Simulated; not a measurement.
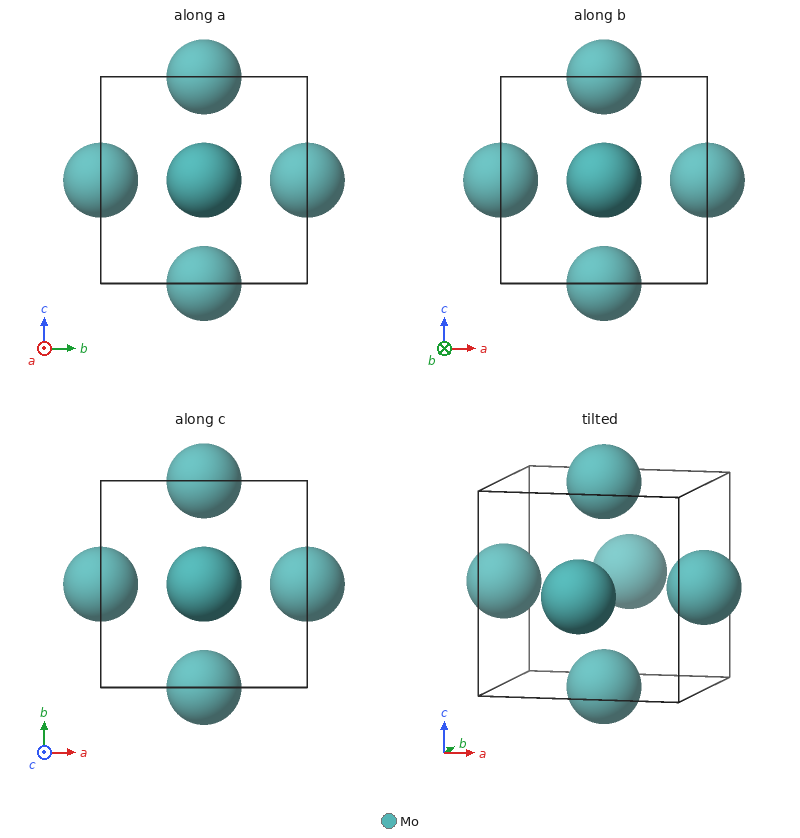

The crystal in a spheres-only representation, seen along the a axis, along the b axis, along the c axis and slightly off an axis. The outline marks the conventional unit cell.

Lattice parameters: a = 3.8028 Å, b = 3.8028 Å, c = 3.8028 Å, α = 90.000°, β = 90.000°, γ = 90.000°.

**Record the structure as a CIF with its space group and independent sites.**

```cif
data_structure
_symmetry_space_group_name_H-M 'P m -3 m'
_symmetry_Int_Tables_number 221
_cell_length_a 3.8028
_cell_length_b 3.8028
_cell_length_c 3.8028
_cell_angle_alpha 90.000
_cell_angle_beta 90.000
_cell_angle_gamma 90.000
_cell_volume 55.00
loop_
_atom_site_label
_atom_site_type_symbol
_atom_site_symmetry_multiplicity
_atom_site_Wyckoff_symbol
_atom_site_fract_x
_atom_site_fract_y
_atom_site_fract_z
_atom_site_occupancy
Mo1 Mo 3 c 0.0000 0.5000 0.5000 1
```

The model was built from a random cell made by a generator, so it need not be a real form of the element. Relaxation method: DFT PBE, scalar-relativistic, plane waves, PAW.

Time and hardware: the PBE cell relaxation behind this (3 atoms in its input) took 51 s on one thread of Arm Neoverse N1, with a peak memory of 0.38 GiB. Launch command: `dft run input.yaml --threads 1 --pin off --max-ram 2560MiB --backend cpu --events-out ev --progress --plain --runs-dir out`. The host was shared, and the program was a development build.
